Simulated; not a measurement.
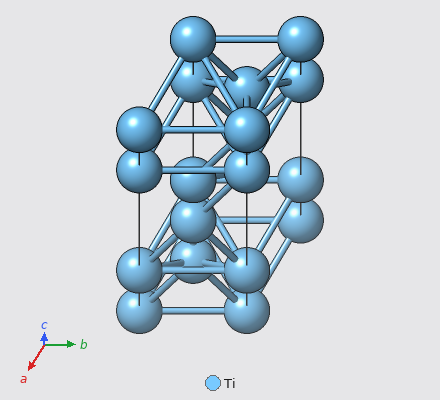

Ti (R-3m, No. 166): the end point of a relaxation with DFT r2SCAN, scalar-relativistic, plane waves, PAW; the starting structure was generated, so it need not be a known form of this composition.

```yaml
crystal:
  lattice:
    - [2.92757, 0.00000, 0.00000]
    - [-1.46379, 2.53535, 0.00000]
    - [0.00000, 0.00000, 21.05780]
  atoms:
    - { symbol: Ti, position: [0.00000, 0.00000, 0.00000] }
    - { symbol: Ti, position: [0.33333, 0.66667, 0.88956] }
    - { symbol: Ti, position: [0.00000, 0.00000, 0.77710] }
    - { symbol: Ti, position: [0.66667, 0.33333, 0.33333] }
    - { symbol: Ti, position: [0.00000, 0.00000, 0.22290] }
    - { symbol: Ti, position: [0.66667, 0.33333, 0.11044] }
    - { symbol: Ti, position: [0.33333, 0.66667, 0.66667] }
    - { symbol: Ti, position: [0.66667, 0.33333, 0.55623] }
    - { symbol: Ti, position: [0.33333, 0.66667, 0.44377] }
```

> What will a Z-contrast image along [211] show? The image is simulated as a sum over atoms of Z^1.7, blurred by a 0.74 Å probe (no channelling). The probe carries 25 % of its weight in a tail 2.5 times as wide. The display is stretched by a gamma of 0.8; percentages refer to the linear signal. Shot noise was added.

The columns repeat on a centred rectangular net of 2.93 × 4.93 Å (plane group c2mm). All columns are alike (Ti). The shortest distance between visible columns is 1.10 Å in projection. Along the beam the structure repeats every 7.22 Å (by the cell; the image doesn't show it).

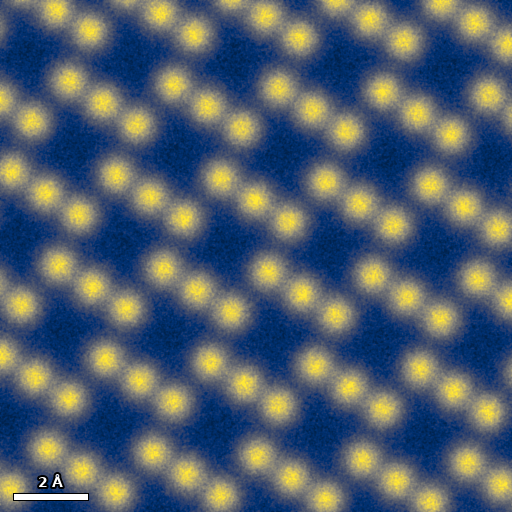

The simulated image.

The r2SCAN cell relaxation behind this (3 atoms in its input) took 4.8 min (wall time) on one thread (processor not recorded). The program was a development build.
